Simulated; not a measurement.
# Geometry relaxation of Zr2S (part 1 of 3)

- system: Zr2S (P-3m1, 6 atoms in the cell)
- method: DFT PBE, scalar-relativistic, plane waves, PAW, spin-polarised

The structure was made by a generator, so it may or may not be a known phase. Figures and captions count atoms from 1; the log counts them from 0 in places.

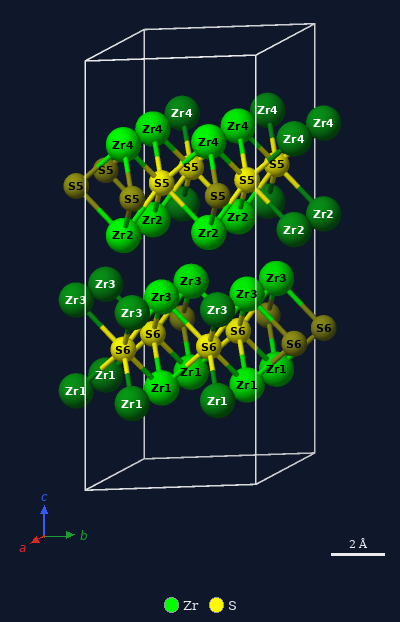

Fig. 1: The starting structure (ball-and-stick view of the 2 × 2 repeat of the cell, with the vacuum cut short, seen slightly off an axis; neighbours outside the cell are drawn fainter; atoms are numbered from 1 in the order of the input). An atom can appear more than once, as a periodic image.

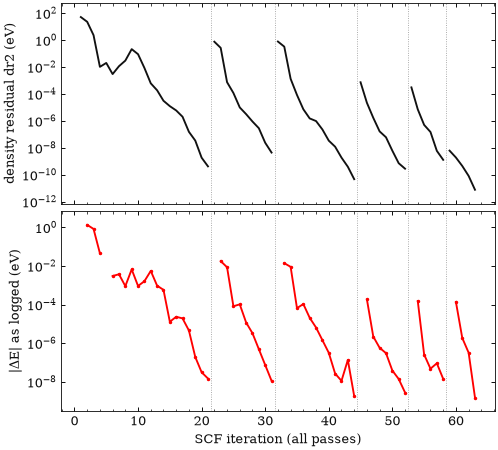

Fig. 2: Convergence of the self-consistent field: density residual dr2 and size of the energy change against the SCF iteration. The dotted lines part the SCF passes of the relaxation: geometry steps, rejected trials and re-solves on a re-selected basis. The 6 passes take 5 to 21 iterations each, 63 in all.

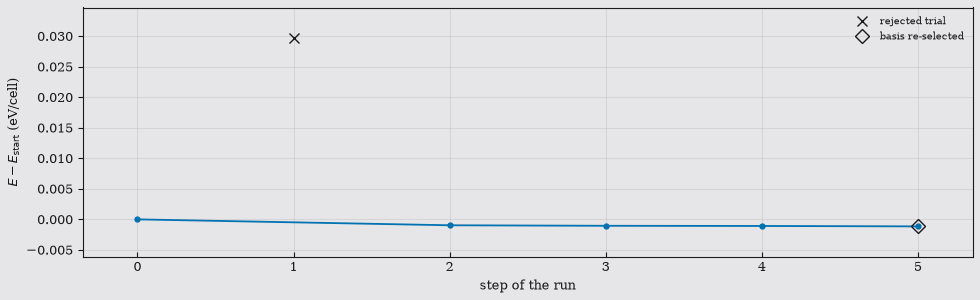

Fig. 3: Progress of the relaxation, step by step (the first geometry is step 0 here and step 1 in the log). After 4 geometry steps the energy has fallen by 1.1 meV per cell of the calculation. The largest force component goes from 0.059 to 0.0067 eV/Å. The line search rejected the trial step at point 1 (counted from 0) and went back. The largest moves relative to the cell, 0.008 Å, are those of Zr1 and Zr4. By element the largest moves are Zr 0.008 Å, S 0.004 Å. Among the contacts that change: Zr1–S6 2.582 → 2.587 Å, Zr2–S5 2.626 → 2.630 Å. The space group stays P-3m1 (No. 164). A last SCF at the same geometry on a re-selected plane-wave basis shifts the energy by −0.1 meV per cell of the calculation. (Atoms are counted from 1 in the order of the input.)

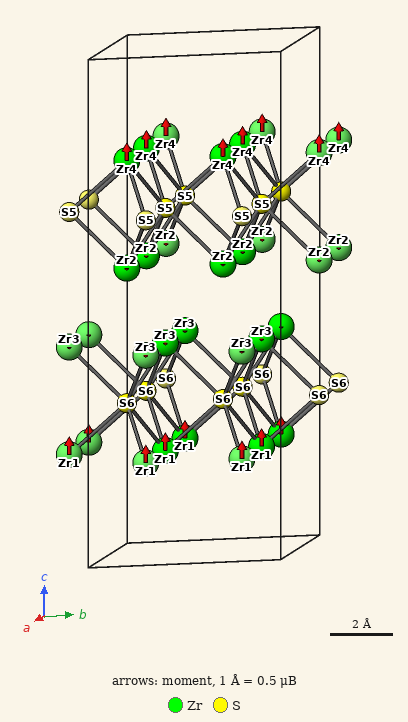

Fig. 4: Magnetic moments of the sites as red arrows (ball-and-stick view of the 2 × 2 repeat of the cell, with the vacuum cut short, seen slightly off an axis; neighbours outside the cell are drawn fainter; atoms are numbered from 1 in the order of the input); small moments hardly show. The run is collinear, so the axis drawn is arbitrary. Site moments: Zr1, Zr4 (0.30 μB). They are counted near the atoms and needn't add up to the moment of the cell.

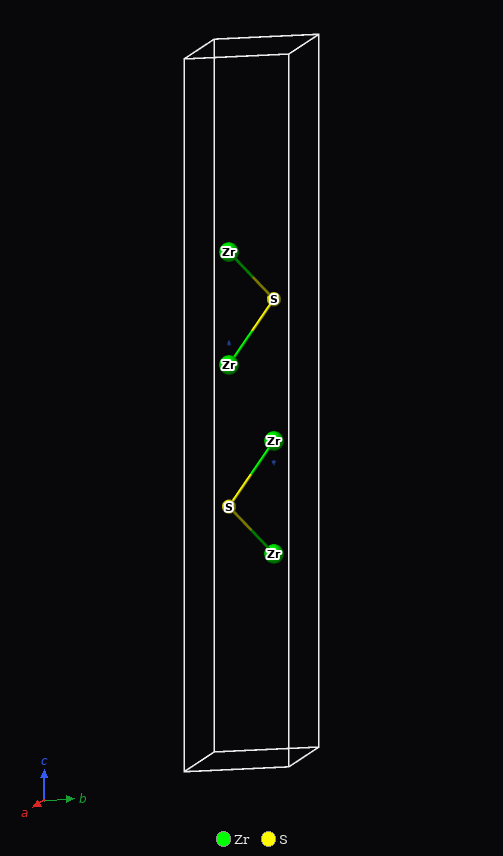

Fig. 5: Isosurfaces of the magnetisation density (up minus down) at +0.02 (red) and −0.02 e/Å³ (blue), seen slightly off an axis. Sticks mark near contacts. The outline is the cell set on symmetry axes. The cell of the calculation (6 atoms) carries 1.6 μB net. The fields are those of the smooth PAW valence density.

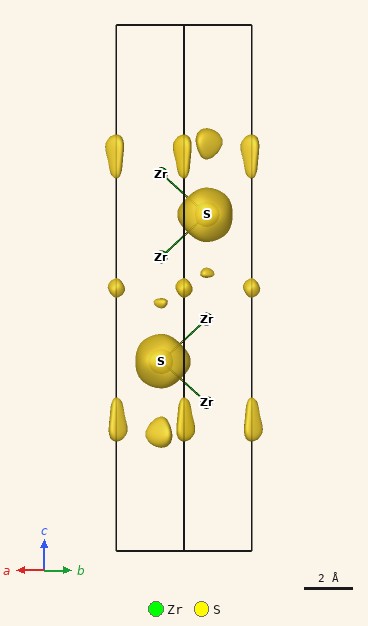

Fig. 6: Isosurface of the ELF at 0.65 (yellow), seen along [110]. Only the valence region is drawn (cores and ρ < 0.01 e/Å³ removed). Sticks mark near contacts. The outline is the cell set on symmetry axes. Profiles from the grid: Zr–S (2.59 Å): the ELF is about 0.30 at the midpoint (no shared pair; the contact is polar). Zr–S (2.63 Å): the ELF is about 0.25 at the midpoint (no shared pair; the contact is polar).

The input and output of the run follow.

Input:
```yaml
crystal:
  lattice:
    - [3.3134114972, 0.0, 0.0]
    - [-1.6567057486, 2.8694985298, 0.0]
    - [0.0, 0.0, 22.3378038784]
  atoms:
    - { symbol: Zr, position: [0.3333333333, 0.6666666667, 0.2827280068], spin: 0.35 }
    - { symbol: Zr, position: [0.6666666667, 0.3333333333, 0.5590690768] }
    - { symbol: Zr, position: [0.3333333333, 0.6666666667, 0.4409309232] }
    - { symbol: Zr, position: [0.6666666667, 0.3333333333, 0.7172719932], spin: 0.35 }
    - { symbol: S, position: [0.3333333333, 0.6666666667, 0.6396268526] }
    - { symbol: S, position: [0.6666666667, 0.3333333333, 0.3603731474] }
basis:
  ecutwfc: 420
kpoints:
  mp_grid: { grid: [12, 12, 2] }
hamiltonian:
  xc: pbe
scf:
  occupations: { method: gaussian, width: 0.1 }
output:
  forces: true
  stress: true
  eigenvalues: true
  populations: true
  write_density: true
  write_potential: true
  elf: true
  volumetric_format: npy
magnetization:
  spin_polarized: true
relax:
  adjacent_minimum: "off"
  f_tol: 0.01
  max_steps: 80
  cell: { stress_tol: 0.05 }
```

Launched with:
```bash
dft run input.yaml --threads 1 --pin off --max-ram 2560MiB --backend cpu --events-out ev --progress --plain --runs-dir out
```

Output:
```
Engine: dft, aarch64-unknown-linux-gnu
Pseudopotentials: kind: paw
Pseudopotential: Zr, paw, valence charge 12, recommended cutoff 420 eV (normal), Zr.paw
Pseudopotential: S, paw, valence charge 6, recommended cutoff 420 eV (normal), S.paw
Functional definition: PBE
  parameter kappa = 0.804
  parameter beta = 0.06672455060314922
  exchange = pbe_x(kappa = kappa, mu = beta*pi^2/3)
  correlation = pbe_c(beta = beta)
Crystal: 6 atoms, lattice volume = 212.384 Å³
Basis set: ecut = 420 eV, 4203 PW (Γ), exchange–correlation on 48×48×300 points (8 copies of the dense FFT grid, shifted against one another)
Bands: 37, of which v1, the nominal top of the filled ones, is band 30 counted from 1 (29 counted from 0)
Symmetry: 12 space group operations
Space group: P-3m1 (ITA 164), of the structure as read, at distance tolerance 6.0e-5 Å
Magnetic group: BNS 164.85 (UNI 1315), of the structure as read, at distance tolerance 6.0e-5 Å
k-points: 38 of 288
Non-local potential: Zr, projectors of the file, l = 0: 3, l = 1: 2, l = 2: 2, l = 3: 2
Non-local potential: S, projectors of the file, l = 0: 2, l = 1: 2, l = 2: 2
PAW form: soft (Blöchl's): semilocal exchange-correlation on the pseudo side does not see the compensation charge
PAW one-centre angular grid: Zr, 590 points (default); XC on 64 Gauss nodes
PAW one-centre angular grid: S, 110 points (default); XC on 64 Gauss nodes
Initial density: superposition of atomic densities (neutral atoms: chi_scale 0, normalization atom)
Starting moments: Σ|m| = 0.7 μB on 2 of 6 sites
Initial wavefunctions: pseudopotential atomic-orbital guess
Functional: x = pbe(κ = 0.804, μ = 0.2195149727645171), c = pbe(β = 0.06672455060314922)
SCF iter   1: F=—  HF=-18545.718579 eV  |F-HF|=—  |Δ(HF+E_count)|=         —  Δρ=1.78e-2 (↑1.78e-2 ↓1.56e-2)  dr2=5.08e1  dr2_m=1.03e-2  M=0.423 μB ∫|m|=0.444 μB  β_m=0.30  ethr=3.10e-3  ⟨swp⟩=7.1  Hψ=12616  notcnv=0
Mixer restart at iter 1: flushing history
preconditioner: auto → LDOS  [metal: Δε(μ)=0.004 eV  Ē_g=6.456 eV  σ=0.100 eV  W_gap=0.02  n_scr=32 (ndim 8)  ℏωp=13.5 eV  f_vac=0.364  D(μ)=6.53/eV (n_scr^D=58)]
spin=Collinear: LDOS preconditioning applied to the charge; magnetization (m = ρ↑ − ρ↓) channel mixes plain (no charge-response kernel on spin).
SCF iter   2: F=—  HF=-18544.373666 eV  |F-HF|=—  |Δ(HF+E_count)|=    1.34e0  Δρ=1.19e-2 (↑1.19e-2 ↓1.11e-2)  dr2=2.26e1  dr2_m=3.57e-3  M=0.569 μB ∫|m|=0.580 μB  β_m=0.62  ethr=3.10e-3  ⟨swp⟩=2.9  Hψ=4208  notcnv=0  defer=60
SCF iter   3: F=—  HF=-18543.546905 eV  |F-HF|=—  |Δ(HF+E_count)|=   8.27e-1  Δρ=4.50e-3 (↑4.50e-3 ↓3.45e-3)  dr2=2.29e0  dr2_m=1.76e-3  M=0.740 μB ∫|m|=0.775 μB  β_m=0.67  ethr=3.10e-3  ⟨swp⟩=4.4  Hψ=6912  notcnv=0  defer=58
SCF iter   4: F=—  HF=-18543.501560 eV  |F-HF|=—  |Δ(HF+E_count)|=   4.53e-2  Δρ=1.38e-3 (↑1.38e-3 ↓1.27e-3)  dr2=1.02e-2  dr2_m=6.33e-4  M=0.765 μB ∫|m|=0.800 μB  β_m=0.77  ethr=3.10e-3  ⟨swp⟩=2.0  Hψ=3520  notcnv=0  defer=60
SCF iter   5: F=—  HF=-18543.512283 eV  |F-HF|=—  |Δ(HF+E_count)|=         —  Δρ=9.65e-4 (↑7.95e-4 ↓9.65e-4)  dr2=1.99e-2  dr2_m=1.12e-3  M=0.896 μB ∫|m|=0.952 μB  β_m=0.77  ethr=1.70e-5  ⟨swp⟩=3.3  Hψ=5119  notcnv=0  defer=85
SCF iter   6: F=—  HF=-18543.515292 eV  |F-HF|=—  |Δ(HF+E_count)|=   3.01e-3  Δρ=7.77e-4 (↑7.62e-4 ↓7.77e-4)  dr2=2.96e-3  dr2_m=1.09e-3  M=1.003 μB ∫|m|=1.084 μB  β_m=0.35  ethr=1.70e-5  ⟨swp⟩=1.8  Hψ=3102  notcnv=0  defer=84
SCF iter   7: F=—  HF=-18543.518987 eV  |F-HF|=—  |Δ(HF+E_count)|=   3.70e-3  Δρ=8.20e-4 (↑6.31e-4 ↓8.20e-4)  dr2=1.14e-2  dr2_m=9.12e-4  M=1.104 μB ∫|m|=1.213 μB  β_m=0.14  ethr=4.93e-6  ⟨swp⟩=2.2  Hψ=3805  notcnv=0  defer=85  recentre
SCF iter   8: F=—  HF=-18543.518089 eV  |F-HF|=—  |Δ(HF+E_count)|=   8.98e-4  Δρ=9.66e-4 (↑6.87e-4 ↓9.66e-4)  dr2=2.97e-2  dr2_m=1.03e-3  M=1.070 μB ∫|m|=1.164 μB  β_m=0.09  ethr=4.93e-6  ⟨swp⟩=1.9  Hψ=3556  notcnv=0  defer=86
SCF iter   9: F=—  HF=-18543.524692 eV  |F-HF|=—  |Δ(HF+E_count)|=   6.60e-3  Δρ=1.42e-3 (↑7.55e-4 ↓1.42e-3)  dr2=2.11e-1  dr2_m=9.74e-4  M=1.128 μB ∫|m|=1.246 μB  β_m=0.11  ethr=4.93e-6  ⟨swp⟩=2.8  Hψ=4706  notcnv=0  defer=86  recentre
SCF iter  10: F=—  HF=-18543.523777 eV  |F-HF|=—  |Δ(HF+E_count)|=   9.15e-4  Δρ=1.11e-3 (↑5.61e-4 ↓1.11e-3)  dr2=8.87e-2  dr2_m=7.95e-4  M=1.187 μB ∫|m|=1.328 μB  β_m=0.10  ethr=4.93e-6  ⟨swp⟩=2.4  Hψ=4222  notcnv=0  defer=86
SCF iter  11: F=—  HF=-18543.525385 eV  |F-HF|=—  |Δ(HF+E_count)|=   1.61e-3  Δρ=6.75e-4 (↑4.29e-4 ↓6.75e-4)  dr2=8.50e-3  dr2_m=5.21e-4  M=1.310 μB ∫|m|=1.489 μB  β_m=0.17  ethr=4.93e-6  ⟨swp⟩=3.2  Hψ=5302  notcnv=0  defer=84
SCF iter  12: F=—  HF=-18543.530899 eV  |F-HF|=—  |Δ(HF+E_count)|=   5.51e-3  Δρ=4.12e-4 (↑4.12e-4 ↓3.82e-4)  dr2=6.09e-4  dr2_m=1.82e-4  M=1.556 μB ∫|m|=1.830 μB  β_m=0.48  ethr=4.93e-6  ⟨swp⟩=3.0  Hψ=5226  notcnv=0  defer=80
SCF iter  13: F=—  HF=-18543.531844 eV  |F-HF|=—  |Δ(HF+E_count)|=   9.45e-4  Δρ=2.62e-4 (↑2.62e-4 ↓2.61e-4)  dr2=1.85e-4  dr2_m=8.17e-5  M=1.592 μB ∫|m|=1.895 μB  β_m=0.74  ethr=1.02e-6  ⟨swp⟩=3.0  Hψ=5152  notcnv=0  defer=74
SCF iter  14: F=—  HF=-18543.532421 eV  |F-HF|=—  |Δ(HF+E_count)|=   5.77e-4  Δρ=1.09e-4 (↑1.09e-4 ↓1.01e-4)  dr2=3.09e-5  dr2_m=1.80e-5  M=1.611 μB ∫|m|=1.943 μB  β_m=0.78  ethr=3.09e-7  ⟨swp⟩=2.8  Hψ=5125  notcnv=0  defer=74
SCF iter  15: F=—  HF=-18543.532434 eV  |F-HF|=—  |Δ(HF+E_count)|=   1.28e-5  Δρ=6.16e-5 (↑5.67e-5 ↓6.16e-5)  dr2=1.23e-5  dr2_m=6.31e-6  M=1.593 μB ∫|m|=1.926 μB  β_m=0.85  ethr=5.15e-8  ⟨swp⟩=2.9  Hψ=5235  notcnv=0  defer=74
SCF iter  16: F=—  HF=-18543.532457 eV  |F-HF|=—  |Δ(HF+E_count)|=   2.32e-5  Δρ=6.49e-5 (↑5.84e-5 ↓6.49e-5)  dr2=5.89e-6  dr2_m=6.90e-6  M=1.613 μB ∫|m|=1.968 μB  β_m=0.82  ethr=2.05e-8  ⟨swp⟩=3.6  Hψ=5756  notcnv=0  defer=74
SCF iter  17: F=—  HF=-18543.532476 eV  |F-HF|=—  |Δ(HF+E_count)|=   1.91e-5  Δρ=2.87e-5 (↑2.83e-5 ↓2.87e-5)  dr2=2.01e-6  dr2_m=1.38e-6  M=1.605 μB ∫|m|=1.960 μB  β_m=0.88  ethr=9.82e-9  ⟨swp⟩=3.2  Hψ=5288  notcnv=0  defer=74
SCF iter  18: F=—  HF=-18543.532481 eV  |F-HF|=—  |Δ(HF+E_count)|=   4.51e-6  Δρ=6.42e-6 (↑6.42e-6 ↓6.05e-6)  dr2=1.53e-7  dr2_m=5.33e-8  M=1.600 μB ∫|m|=1.954 μB  β_m=0.81  ethr=3.35e-9  ⟨swp⟩=3.0  Hψ=5333  notcnv=0  defer=74
SCF iter  19: F=—  HF=-18543.532481 eV  |F-HF|=—  |Δ(HF+E_count)|=   1.91e-7  Δρ=2.52e-6 (↑2.52e-6 ↓2.32e-6)  dr2=3.42e-8  dr2_m=1.01e-8  M=1.599 μB ∫|m|=1.954 μB  β_m=0.88  ethr=2.54e-10  ⟨swp⟩=2.7  Hψ=5105  notcnv=0  defer=74
SCF iter  20: F=—  HF=-18543.532481 eV  |F-HF|=—  |Δ(HF+E_count)|=   3.09e-8  Δρ=1.40e-6 (↑1.40e-6 ↓1.35e-6)  dr2=1.83e-9  dr2_m=3.39e-9  M=1.598 μB ∫|m|=1.954 μB  β_m=0.94  ethr=5.71e-11  ⟨swp⟩=2.5  Hψ=4752  notcnv=0  defer=74
SCF iter  21: F=-18543.532481 eV  HF=-18543.532481 eV  |F-HF|=1.38e-10  |Δ(HF+E_count)|=   1.46e-8  Δρ=4.92e-7 (↑4.92e-7 ↓4.70e-7)  dr2=4.16e-10  dr2_m=3.71e-10  M=1.598 μB ∫|m|=1.955 μB  ethr=3.05e-12  ⟨swp⟩=14.2  Hψ=20734  notcnv=0
SCF 1 converged in 21 iterations: F = -18543.532481 eV  dr2 = 4.16e-10
  greatest PAW one-centre occupation: 0.996 electrons in one spin orbital (limit 2), on the Zr atom at site 3 (counted from 0), in its partial waves of l = 0
relax step   1: F+E_penalty+E_count = -18543.53248112 eV  Δ(F+E_penalty+E_count) = +0.000e0 eV  max|allowed force component| = 5.856e-2 eV/Å  Δτ_max = 0.0000 Å  P = +0.331 GPa  Ω = 212.384 Å³  (21 SCF iters, dr2 threshold 1.00e-7 eV, accepted)
Crystal: 6 atoms, lattice volume = 215.277 Å³
Basis set: ecut = 420 eV, 4251 PW (Γ), exchange–correlation on 48×48×300 points (8 copies of the dense FFT grid, shifted against one another)
Initial density: handed on by an earlier stage of this run
Starting moments: Σ|m| = 0.7 μB on 2 of 6 sites; this step starts from the density that it was given
Initial wavefunctions: those handed on with the density
iter 1 solved again at ethr=1.27e-3 eV; its pass at ethr=3.10e-3 eV (dr2=7.62e-1 eV) is discarded
```

Timing: a run of the PBE cell relaxation behind this (6 atoms in its input) took 6.2 min of wall time on one thread of Arm Neoverse V2, with a peak memory of 0.77 GiB. The host was shared, and the program was a development build.
